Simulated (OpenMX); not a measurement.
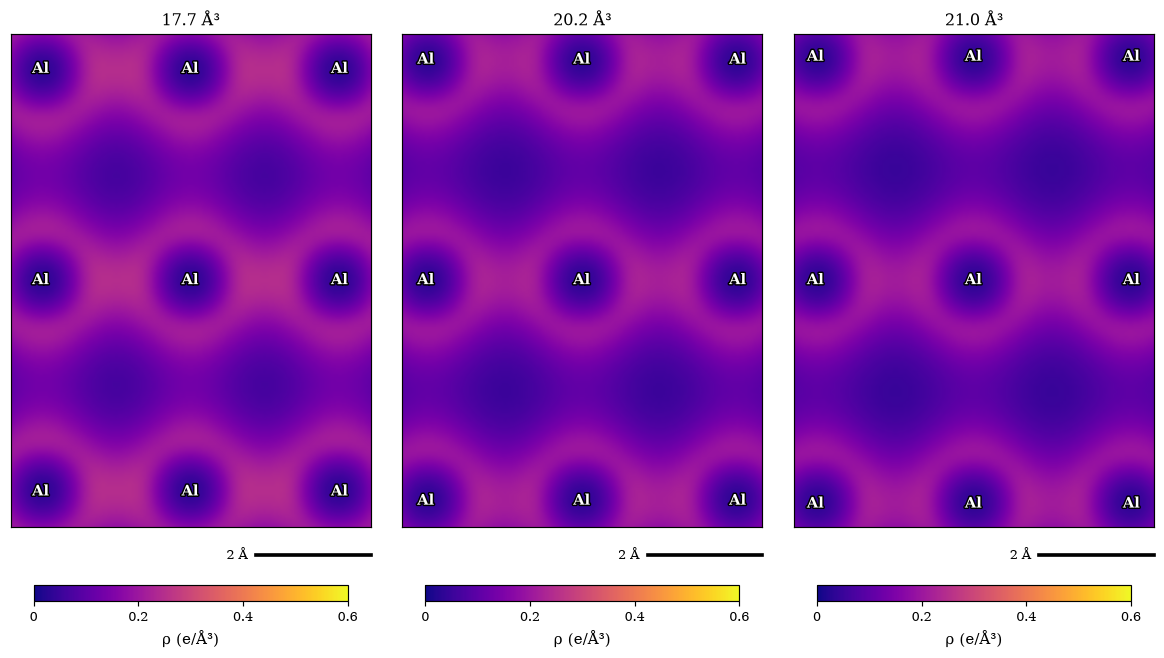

Al. The valence charge density (pseudo) of cells scaled evenly to different volumes (given per atom above each panel), on the (110) plane of each (indices in the axes of the cell below), at one length scale and on one colour scale.

A generated structure, not necessarily the stable one.

Level of theory: OpenMX, Kohn-Sham DFT of a periodic cell, PBE, OpenMX 2013 PBE set.

Core electrons are replaced by pseudopotentials, and the valence fields are smoothed inside the atomic spheres.

The largest cell:

```cif
data_structure
_symmetry_space_group_name_H-M 'P 1'
_symmetry_Int_Tables_number 1
_cell_length_a 2.7925
_cell_length_b 2.7925
_cell_length_c 2.7925
_cell_angle_alpha 90.000
_cell_angle_beta 90.000
_cell_angle_gamma 90.000
_cell_volume 21.78
loop_
_atom_site_label
_atom_site_type_symbol
_atom_site_fract_x
_atom_site_fract_y
_atom_site_fract_z
_atom_site_occupancy
Al1 Al 0.00000 0.00000 0.00000 1
```

| volume (Å³/atom) | Al–Al contact in the plane (Å) | ρ at its midpoint (e/Å³) | pressure (GPa) | 
| --- | --- | --- | --- |
| 17.74 | 2.608 | 0.247 | 9.4 | 
| 19.36 | 2.685 | ? | ? | 
| 20.16 | 2.722 | 0.218 | −0.8 | 
| 20.97 | 2.758 | 0.209 | −2.9 | 
| 21.78 | 2.792 | 0.201 | −4.7 | 

> What values belong in the row with question marks?

Over the known rows ln ρ falls by 1.12 per Å of Al–Al distance (a least-squares line), which gives 0.227 e/Å³ at 2.685 Å; the calculation gives 0.227 e/Å³. For the pressure, a straight line in volume between the neighbouring rows gives 2.6 GPa; the calculation gives 2.0, lower because pressure rises ever faster on compression.

Time and hardware: 5 timed runs behind this (PBE single point) took 13 to 16 s of wall time each (median 14 s), on one thread of Arm Neoverse V2. Launch command: `openmx Al.dat -nt 1 > Al.std`. The hosts were shared with other jobs.
